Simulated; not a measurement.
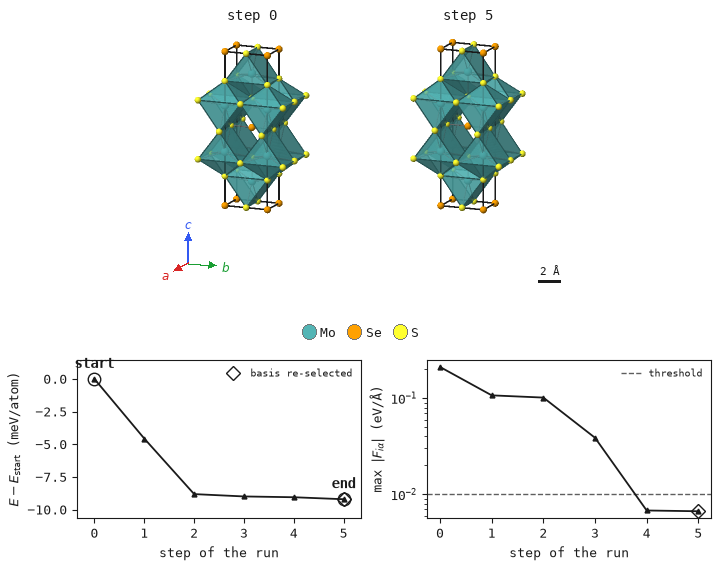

First and last geometry of a relaxation of a crystal of Mo₂SeS₃ (built on the Sr2PdO3-71 type type), with the history of the run. The picture is a polyhedral view of the conventional cell (2 times the calculation's cell), seen slightly off an axis. Lengths and directions refer to the drawn axes.

Level of theory: DFT, r2SCAN+rVV10, plane waves, PAW.

Input file:
```yaml
crystal:
  lattice:
    - [-1.4350624159, 2.1896696384, 7.543840195]
    - [1.4350624159, -2.1896696384, 7.543840195]
    - [1.4350624159, 2.1896696384, -7.543840195]
  atoms:
    - { symbol: Mo, position: [0.6506767532, 0.6506767532, 0.0] }
    - { symbol: Mo, position: [0.3493232468, 0.3493232468, 0.0] }
    - { symbol: Se, position: [0.0, 0.0, 0.0] }
    - { symbol: S, position: [0.8083118374, 0.8083118374, 0.0] }
    - { symbol: S, position: [0.1916881626, 0.1916881626, 0.0] }
    - { symbol: S, position: [0.5, 0.0, 0.5] }
kpoints:
  mp_grid: { grid: [10, 10, 10] }
hamiltonian:
  xc: r2scan
  dispersion: rvv10
scf:
  occupations: { method: fermi_dirac, width: 0.03 }
relax:
  f_tol: 0.01
  cell: {}
  max_steps: 120
```

Launched with:
```bash
dft run input.yaml --threads 2 --pin off --max-ram 2211MiB --backend cpu --events-out ev --progress --plain --runs-dir out
```

Did the run converge, and what did it change?

It converged. The largest moves relative to the cell, 0.038 Å, are those of Mo1 and Mo2. Mo2 goes along −c. Largest moves by element: Mo 0.038 Å, S 0.005 Å. Se stays in place. The volume changes by +3.6 %, with a 2.870 → 2.913 Å (+1.5 %), b 4.379 → 4.395 Å (+0.3 %), c 15.088 → 15.348 Å (+1.7 %). Some distances before and after: Mo1–S6 2.688 → 2.765 Å, Mo1–Mo1 2.870 → 2.913 Å, Mo1–S5 2.690 → 2.703 Å, Se3–S6 2.190 → 2.197 Å. The space group stays Immm (No. 71). Over 4 accepted moves (5 points after the start) the energy falls by 9.2 meV per atom. The largest force component goes from 0.21 to 0.0067 eV/Å. Pressure: 4.09 GPa at the start and 0.02 GPa at the end. The SCF was repeated once at an unchanged geometry on a basis and grid sized afresh for the cell, which shifted the energy by 0.2 meV per atom at most. Cost: 100 s on 2 threads of AMD EPYC 9R45 96-Core Processor (Zen 5), with other jobs on the host, peak memory 1.1 GiB.

```json
{"step": "0", "E − E(0), meV/atom": "0.00", "largest force component, eV/Å": "0.2112", "pressure, GPa": "4.09", "volume, Å³/atom": "15.803", "note": ""}
{"step": "1", "E − E(0), meV/atom": "-4.56", "largest force component, eV/Å": "0.1071", "pressure, GPa": "-2.11", "volume, Å³/atom": "16.668", "note": ""}
{"step": "2", "E − E(0), meV/atom": "-8.80", "largest force component, eV/Å": "0.1015", "pressure, GPa": "-0.50", "volume, Å³/atom": "16.417", "note": ""}
{"step": "3", "E − E(0), meV/atom": "-8.98", "largest force component, eV/Å": "0.0388", "pressure, GPa": "-0.14", "volume, Å³/atom": "16.380", "note": ""}
{"step": "4", "E − E(0), meV/atom": "-9.04", "largest force component, eV/Å": "0.0068", "pressure, GPa": "0.01", "volume, Å³/atom": "16.375", "note": ""}
{"step": "5", "E − E(0), meV/atom": "-9.20", "largest force component, eV/Å": "0.0067", "pressure, GPa": "0.02", "volume, Å³/atom": "16.375", "note": "same geometry, new basis"}
```
